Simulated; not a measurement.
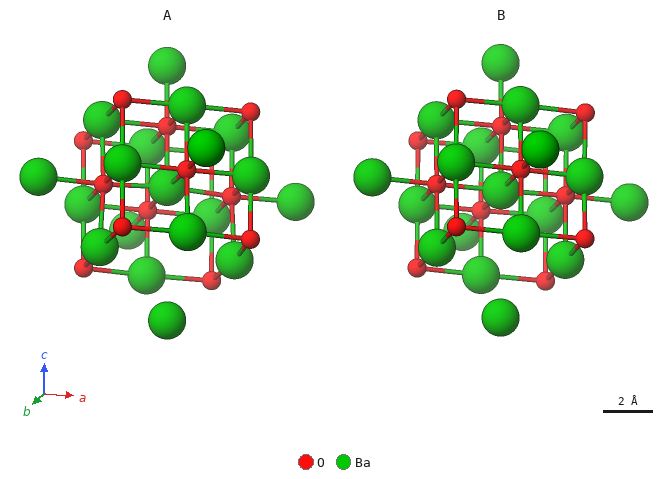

Two geometries of a defect cell of composition O31Ba32 (cell charge −1), drawn at one scale. One is the start of a relaxation, the other its converged end. The picture is a ball-and-stick view of the atoms within 5.8 Å of the atom that moves most (axes of the cell of the calculation (origin shifted)), seen from a free direction.

Theory: DFT, PBEsol, PAW, plane waves. Settings: plane-wave cutoff 420 eV; k-point mesh 1 × 1 × 1; mesh shifted by (0.25, 0.25, 0.25); collinear spin; atoms relaxed in a fixed cell; force threshold 0.03 eV/Å; at most 80 steps.

### Which one is relaxed?

Structure A is the relaxed one. Over 3 geometry steps the energy falls by 0.491 eV per cell of the calculation. The largest force component goes from 0.92 to 0.023 eV/Å. The atom that moves furthest is a Ba atom (0.16 Å roughly along +c). Largest moves by element: Ba 0.16 Å, O 0.05 Å. The cell stays as it was. Among the contacts that change: Ba–O 2.779 → 2.611 Å, Ba–O 2.728 → 2.612 Å, Ba–O 2.818 → 2.745 Å, Ba–O 2.683 → 2.750 Å. Bond angles that change, for instance: Ba–O–Ba 89.9° → 96.5°, Ba–O–Ba 89.3° → 95.8°, Ba–O–Ba 90.0° → 95.7°. Cost: 9.4 s on 1 × NVIDIA GB300 Max-Q with 8 threads of Arm Neoverse-V2, peak memory 2.1 GiB.

Limits of the set-up: the cell is charged, on a uniform background, and energies carry no finite-size correction.
